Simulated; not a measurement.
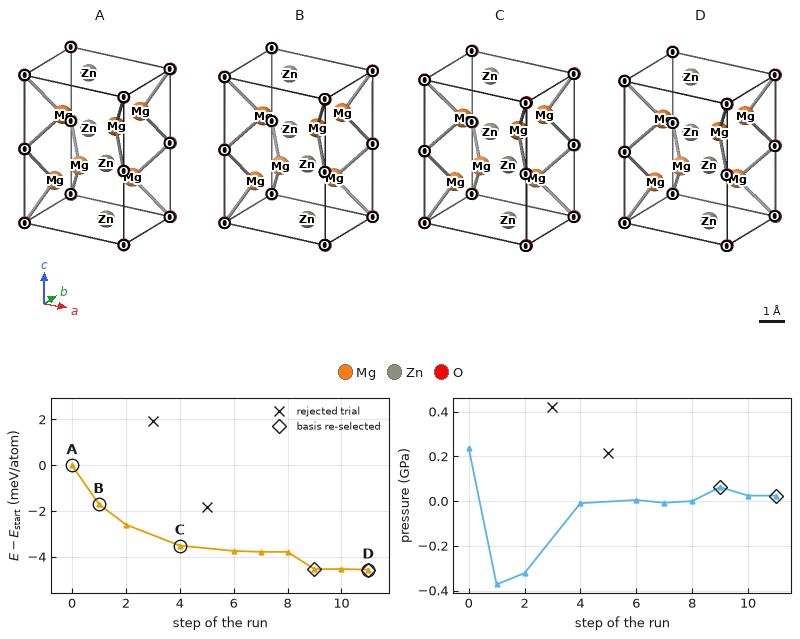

Frames of a relaxation of solid Mg₃Zn₂O (a generated structure, set up in P6_3/mmc), marked on the history of the run. A ball-and-stick model of the cell of the calculation, seen slightly off an axis.

Theory: DFT PBE, scalar-relativistic, plane waves, PAW. Set-up: plane-wave cutoff 420 eV; k-point mesh 6 × 6 × 6; occupations gaussian; smearing width 0.1 eV; no spin polarisation; cell and atoms relaxed; force threshold 0.01 eV/Å; at most 80 steps.

> Describe the path.

After 7 accepted moves (11 points after the start) the energy has fallen by 4.6 meV per atom. The largest force component goes from 0.033 to 0.0013 eV/Å. Pressure: 0.24 GPa at the start and 0.02 GPa at the end. The line search rejected the trial steps at points 3, 5 of the run, counted from 0. The SCF was repeated twice at an unchanged geometry on a basis and grid sized afresh for the cell, which shifted the energy by 0.8 meV per atom at most. The largest moves relative to the cell, 0.047 Å, are those of Mg atoms. Largest moves by element: Mg 0.047 Å, Zn 0.045 Å. O stays in place. The volume changes by +2.7 %, with a = b 6.068 → 6.279 Å (+3.5 %), c 6.133 → 5.883 Å (−4.1 %). Some distances before and after: Mg–O 2.243 → 2.208 Å, Zn–Zn 2.309 → 2.305 Å. Bond angles that change, for instance: O–Mg–O 86.3° → 83.6°, Mg–O–Mg 78.4° → 80.5°, Mg–O–Mg 101.6° → 99.5°. The space group stays P6_3/mmc (No. 194). Energy changes below include the shifts from bases selected anew. From step 0 to 1: volume +1.7 %, energy −1.7 meV per atom. From step 1 to 4: Mg atoms move most (0.03 Å), volume +0.4 %, energy −1.8 meV per atom. From step 4 to 11: volume +0.6 %, energy −1.0 meV per atom.

```json
{"step": "0", "E − E(0), meV/atom": "0.00", "largest force component, eV/Å": "0.0334", "pressure, GPa": "0.24", "volume, Å³/atom": "16.299", "note": ""}
{"step": "1", "E − E(0), meV/atom": "-1.70", "largest force component, eV/Å": "0.0915", "pressure, GPa": "-0.37", "volume, Å³/atom": "16.578", "note": ""}
{"step": "2", "E − E(0), meV/atom": "-2.59", "largest force component, eV/Å": "0.0564", "pressure, GPa": "-0.32", "volume, Å³/atom": "16.649", "note": ""}
{"step": "3", "E − E(0), meV/atom": "1.91", "largest force component, eV/Å": "0.2157", "pressure, GPa": "0.42", "volume, Å³/atom": "16.893", "note": "rejected"}
{"step": "4", "E − E(0), meV/atom": "-3.51", "largest force component, eV/Å": "0.0293", "pressure, GPa": "-0.01", "volume, Å³/atom": "16.645", "note": ""}
{"step": "5", "E − E(0), meV/atom": "-1.82", "largest force component, eV/Å": "0.0948", "pressure, GPa": "0.22", "volume, Å³/atom": "16.815", "note": "rejected"}
{"step": "6", "E − E(0), meV/atom": "-3.74", "largest force component, eV/Å": "0.0017", "pressure, GPa": "0.01", "volume, Å³/atom": "16.728", "note": ""}
{"step": "7", "E − E(0), meV/atom": "-3.78", "largest force component, eV/Å": "0.0010", "pressure, GPa": "-0.01", "volume, Å³/atom": "16.708", "note": ""}
{"step": "8", "E − E(0), meV/atom": "-3.78", "largest force component, eV/Å": "0.0004", "pressure, GPa": "0.00", "volume, Å³/atom": "16.713", "note": ""}
{"step": "9", "E − E(0), meV/atom": "-4.54", "largest force component, eV/Å": "0.0005", "pressure, GPa": "0.06", "volume, Å³/atom": "16.713", "note": "same geometry, new basis"}
{"step": "10", "E − E(0), meV/atom": "-4.53", "largest force component, eV/Å": "0.0013", "pressure, GPa": "0.02", "volume, Å³/atom": "16.737", "note": ""}
{"step": "11", "E − E(0), meV/atom": "-4.56", "largest force component, eV/Å": "0.0013", "pressure, GPa": "0.02", "volume, Å³/atom": "16.737", "note": "same geometry, new basis"}
```

Limits of the set-up: without a dispersion correction the spacing of layers or molecules that only dispersion holds together is unreliable.

Run time: the PBE cell relaxation behind this (12 atoms in its input) took 10 min on one thread of Intel Xeon at 2.5 GHz (Skylake/Cascade Lake), with a peak memory of 0.65 GiB. The command was `dft run input.yaml --threads 1 --pin off --max-ram 2560MiB --backend cpu --events-out ev --progress --plain --runs-dir out`. The host was shared with other jobs. The program was a development build.
